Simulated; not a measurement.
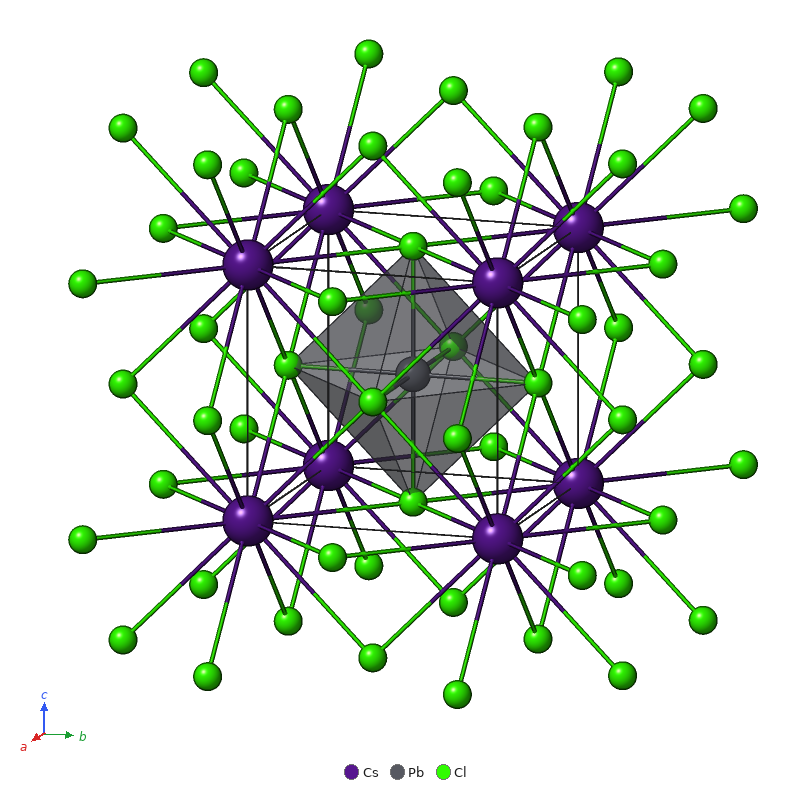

We look at a polyhedral model of the crystal slightly off an axis. The conventional unit cell is outlined; an atom on or near a face, edge or corner is repeated at each equivalent position. Some atoms of the next cells are drawn as well.

CsPbCl₃, cubic perovskite, space group Pm-3m (No. 221), a = 5.677 Å, b = 5.677 Å, c = 5.677 Å, α = 90.00°, β = 90.00°, γ = 90.00°. The model was built from a structure type filled with these elements by a generator (whether the compound takes this form wasn't checked). Earlier steps of the study may have refined or changed the cell and positions. It was run through an electronic-structure code as a DFT input.

This one geometry was computed with an electronic-structure code (DFT, plane waves, PAW) at six levels of theory: dielectric-dependent PBE0 (fraction 1/eps_inf of PBE), PBE with spin-orbit coupling, Hartree-Fock, r2SCAN, HSE06 and PBE. It was relaxed beforehand with r2SCAN.

**Which level gives the highest pressure at this volume, and what does that say about its equilibrium volume?**

Highest: Hartree-Fock (3.0 GPa), which points to the largest equilibrium volume. Lowest, with the smallest volume: dielectric-dependent PBE0 (fraction 1/eps_inf of PBE) (0.3 GPa), r2SCAN (0.0 GPa) and HSE06 (0.4 GPa). Levels within 0.5 GPa of each other can't be told apart.

**How does the band gap change with the level of theory?**

PBE with spin-orbit coupling: a gap of 0.86 eV, direct; PBE: a gap of 2.09 eV, direct; r2SCAN: a gap of 2.46 eV, direct; HSE06: a gap of 2.79 eV, direct; dielectric-dependent PBE0 (fraction 1/eps_inf of PBE): a gap of 3.52 eV, direct; Hartree-Fock: a gap of 8.04 eV, direct.

**Collect the results in a table.**

| level | cutoff (eV) | k-mesh of the run's cell | gap (eV) | pressure (GPa) |
| --- | --- | --- | --- | --- |
| dielectric-dependent PBE0 (fraction 1/eps_inf of PBE) | 420 | 4×4×4 | 3.52 | 0.3 |
| PBE with spin-orbit coupling | 420 | 4×4×4 | 0.86 | 0.7 |
| Hartree-Fock | 420 | 4×4×4 | 8.04 | 3.0 |
| r2SCAN | 500 | 4×4×4 | 2.46 | 0.0 |
| HSE06 | 420 | 4×4×4 | 2.79 | 0.4 |
| PBE | 420 | 4×4×4 | 2.09 | 0.8 |

Gaps are taken on the k-mesh, the band path or extra points of each run.

Run times: 6 timed runs behind this (inputs of 5 atoms) took 1.6 s to 2.3 min of wall time each (median 26 s), on 4 threads of Intel Xeon 6975P-C (Granite Rapids). For example: PBE band structure, 1.6 s; r2SCAN single point, 1.9 s; HSE06 single point, 46 s. Launch command: `dft run input.yaml --threads 4 --pin off --max-ram 7372MiB --backend cpu --events-out ev --progress --plain --runs-dir out`. Each time covers all that its run computed. The hosts were shared with other jobs. The program was a development build.
